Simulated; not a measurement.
**TiSe₂O₆: density, localisation and related maps**

Input

```
crystal:
  lattice:
    - [4.741, -0.023705, 0.0]
    - [-0.041277, 8.2554, 0.0]
    - [-2.3732738458, 0.0118663692, 6.3240448562]
  atoms:
    - { symbol: Ti, position: [0.5, 0.0, 0.0] }
    - { symbol: Ti, position: [0.5, 0.5, 0.5] }
    - { symbol: Se, position: [0.1305170818, 0.1372423112, 0.3282433302] }
    - { symbol: Se, position: [0.8694829182, 0.6372423112, 0.1717566698] }
    - { symbol: Se, position: [0.8694829182, 0.8627576888, 0.6717566698] }
    - { symbol: Se, position: [0.1305170818, 0.3627576888, 0.8282433302] }
    - { symbol: O, position: [0.596086108, 0.5450602716, 0.2420138768] }
    - { symbol: O, position: [0.403913892, 0.0450602716, 0.2579861232] }
    - { symbol: O, position: [0.403913892, 0.4549397284, 0.7579861232] }
    - { symbol: O, position: [0.596086108, 0.9549397284, 0.7420138768] }
    - { symbol: O, position: [0.1676680073, 0.6562047559, 0.4066402006] }
    - { symbol: O, position: [0.8323319927, 0.1562047559, 0.0933597994] }
    - { symbol: O, position: [0.8323319927, 0.3437952441, 0.5933597994] }
    - { symbol: O, position: [0.1676680073, 0.8437952441, 0.9066402006] }
    - { symbol: O, position: [0.2375960942, 0.3374285904, 0.3332287742] }
    - { symbol: O, position: [0.7624039058, 0.8374285904, 0.1667712258] }
    - { symbol: O, position: [0.7624039058, 0.6625714096, 0.6667712258] }
    - { symbol: O, position: [0.2375960942, 0.1625714096, 0.8332287742] }
kpoints:
  mp_grid: { grid: [5, 3, 4] }
scf:
  occupations: { method: fermi_dirac, width: 0.02 }
hamiltonian:
  xc: pbe
  pseudopotentials: { kind: paw }
output:
  forces: true
  stress: true
  populations: true
  efg:
    quadrupole_moments_barn: { Ti: 0.247, O: -0.02558 }
    contact_densities: true
  write_density: true
  write_potential: true
  elf: true
  volumetric_format: npy
```

Launched as:

```sh
dft run input.yaml --threads 1 --pin off --max-ram 3072MiB --backend cpu --events-out ev --progress --plain --runs-dir out
```

Below, planes, directions and counts refer to the conventional cell (a = 4.74 Å, b = 6.75 Å, c = 8.26 Å, α = 89.80°, β = 89.43°, γ = 69.47°).

Space group P-1; changed on purpose from its base cell (xy shear strain of -1 %); computed pressure about 4 GPa in this cell; computed without spin polarisation.

Level of theory: DFT, PBE, plane-wave PAW, default files, scalar-relativistic.

Core electrons are frozen (PAW), and the valence fields are smoothed inside the atomic spheres.

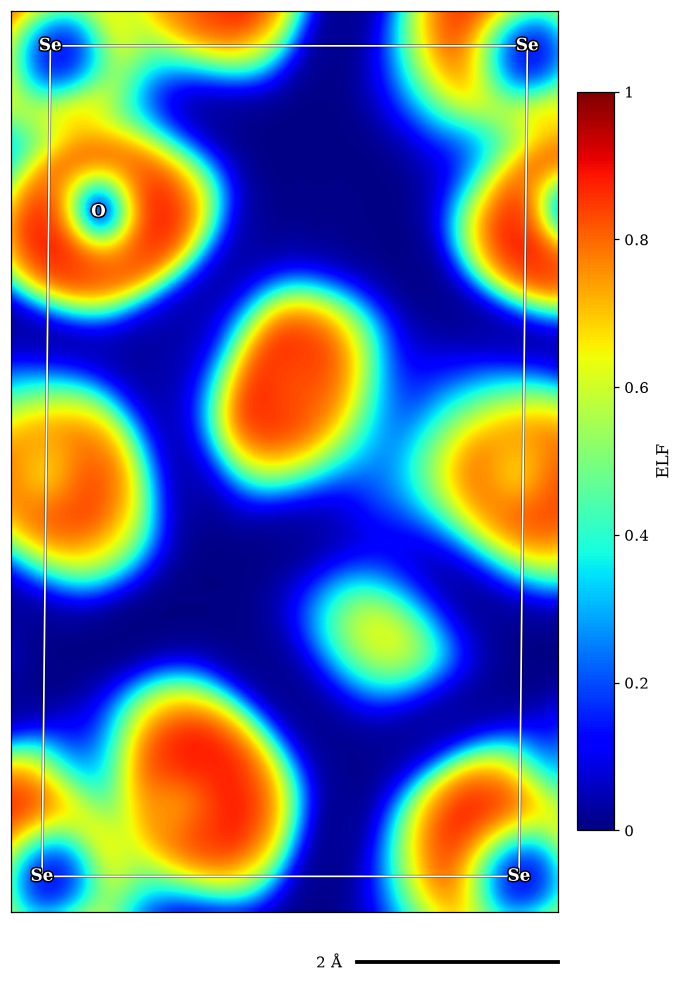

Figure 1. Electron localisation function on the (010) plane of the conventional cell.

Describe what can be read from this map.

- Atoms in the plane: Se and O.
- Atoms just off the plane (O, 0.4 Å away) can leave unmarked features too.
- Se–O (1.72 Å): the ELF peaks at about 0.75 between the atoms (a polar covalent bond).
- The ELF also peaks beside Se, away from the bonds: lone-pair regions.

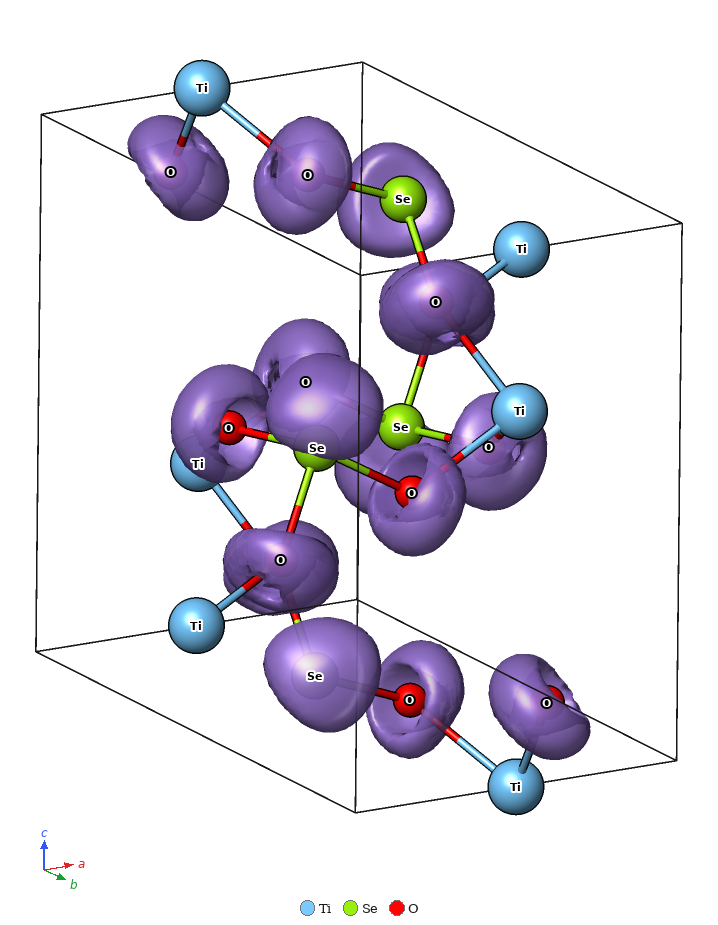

Figure 2. Isosurface of the electron localisation function at 0.8 (purple), seen at an oblique angle. Core shells and regions of very low density are left out. Sticks mark near contacts.

Describe the localisation domains.

The ELF exceeds this value in four lobes on Se, pointing away from the bonds (lone pairs) and twelve regions wrapped around O (the valence shell of each), counted in one cell of 18 atoms. Regions shared between cells count once.


Se–O (1.70 Å): the ELF peaks at about 0.75 between the atoms; a polar covalent bond. Ti–O (1.90 Å): the ELF peaks at about 0.80 in the valence shell of O, 0.6 Å from its nucleus, and drops to about 0.20 between the two atoms; no shared electron pair shows on this line.

Does the calculation make it a metal, or give it a gap?

It is gapped, with a Kohn–Sham gap of 2.6 eV on the k-point mesh (the band edges may lie off the mesh, which would make the gap smaller).

Cost: a run of the calculation behind this (18 atoms in its input) needed 66 s on one thread of Arm Neoverse V2, with a peak memory of 0.87 GiB. The host was shared with other jobs. The program was a development build.
